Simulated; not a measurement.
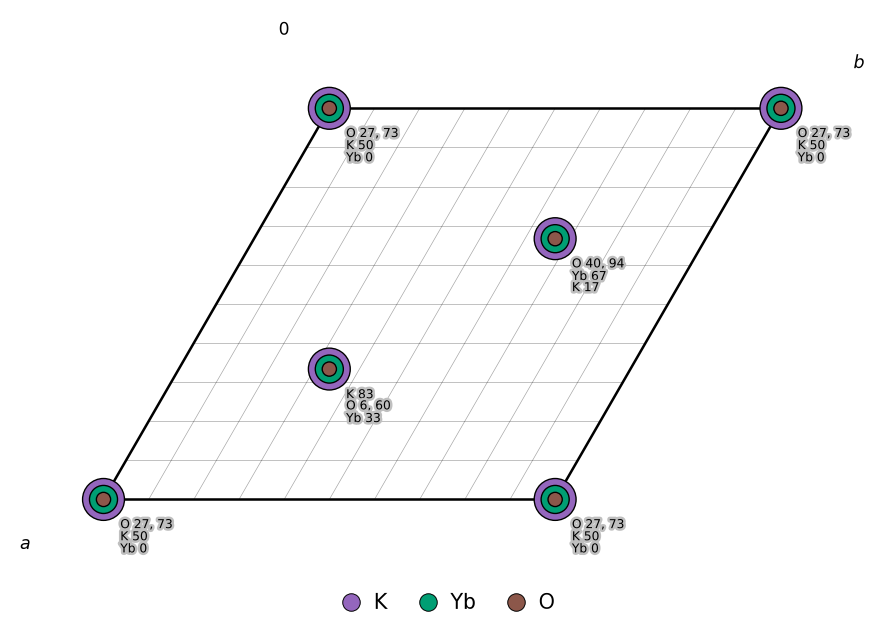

Plan of a unit cell projected along c (a down the page, b across); the numbers are heights in hundredths of c, and atoms on the cell's edges are repeated. The grid marks tenths of a and b. Source: the end point of a relaxation at fixed volume with the program, DFT PBEsol, scalar-relativistic, plane waves, PAW; the starting structure was generated, so it need not be a known form of this composition. All values are computed from the atomic coordinates in the standard setting (tolerance 0.002 Å).

a = 3.344 Å, b = 3.344 Å, c = 18.033 Å, α = 90.00°, β = 90.00°, γ = 120.00°.

**What does the cell contain?**

3 K, 3 Yb, 6 O: KYbO2, Z = 3.

**Which space group?**

No. 166, R-3m, hexagonal axes, rhombohedral (trigonal, hexagonal axes).

**Give the independent sites, coordinates to two places.**

```csv
atom,site,symmetry,x,y,z
K,3b,-3m,0.67,0.33,0.83
Yb,3a,-3m,0.00,0.00,0.00
O,6c,3m,0.33,0.67,0.94
```

Time and hardware: the PBEsol fixed-volume relaxation behind this (4 atoms in its input) took 57 s on 4 threads (processor not recorded). The program was a development build.
